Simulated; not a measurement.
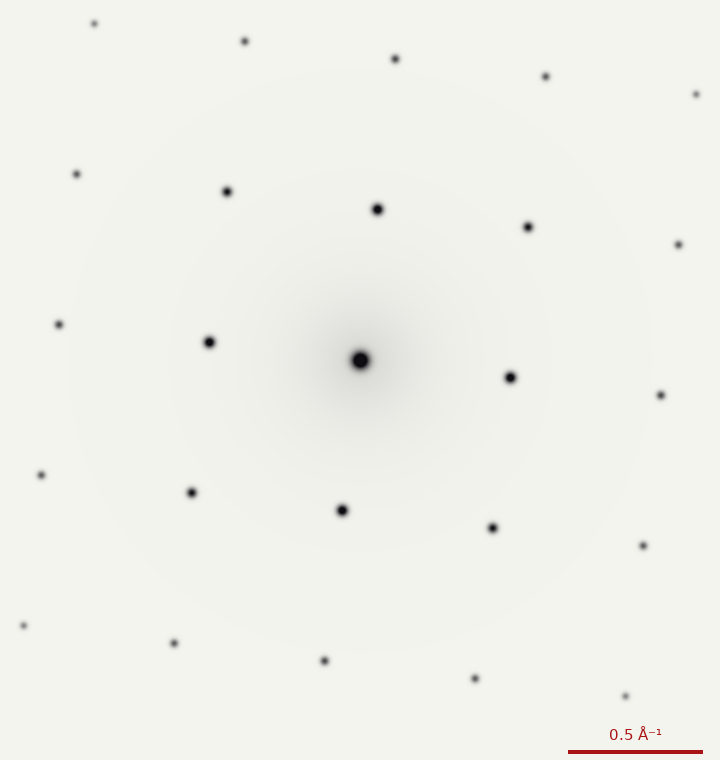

The pattern is a kinematic simulation for 80 kV electrons (no multiple scattering; isotropic B = 0.5 Å²).

Candidate phases (model or computed cells):
A. Ni, space group Fm-3m (No. 225), a = 3.52 Å
B. Ni, space group P6_3/mmc (No. 194), a = 2.573 Å, c = 4.045 Å (hexagonal axes)
C. Ni, space group P6_3/mmc (No. 194), a = 2.60 Å, c = 4.10 Å (hexagonal axes)
D. Ge, space group Fd-3m (No. 227), a = 5.76 Å

Q: Which candidate gives this pattern, and along which zone?

A: Candidate A (Ni), along [001] or an equivalent direction. The spots form a square net with both shortest vectors at d = 1.76 Å, 90.0° apart. They index as 2 0 0 and 0 2 0; no zone of the other candidates with indices up to 3 has this net.

Run times: 4 timed runs behind this took 2.1 s to 4.5 min of wall time each, on 2 to 4 threads (processor not recorded). The program was a development build.
